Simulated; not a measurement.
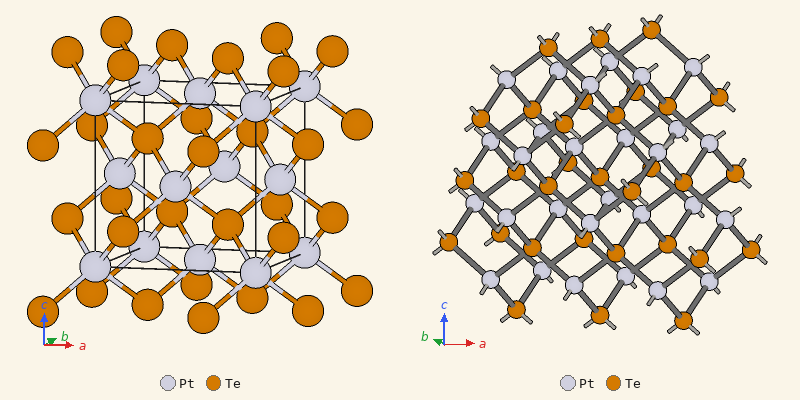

Left: the structure. Right: its underlying net. Nodes are coloured by element. Edges to nodes outside the piece are drawn as stubs.

System TePt (space group F-43m, No. 216); source of the atomic positions: the input geometry of an electronic-structure calculation (not necessarily at equilibrium); the starting structure was generated, so it need not be a known form of this composition.

Bonds are taken as Pt–Te below 2.9 Å. The graph is simplified in the usual way: terminal and isolated atoms are pruned, two-connected atoms become edges.

The result is a uninodal 4-connected, three-periodic net: Pt and Te are 4-connected nodes. It is the dia net, known from diamond, zinc blende and cristobalite. It is a single net, without interpenetration.

| node | links | point symbol | coordination sequence |
| --- | --- | --- | --- |
| Pt and Te | 4 | 6⁶ | 4 12 24 42 64 92 124 162 |

Timing: the run behind this (2 atoms in its input) took 55 s of wall time on one thread (processor not recorded). The program was a development build.
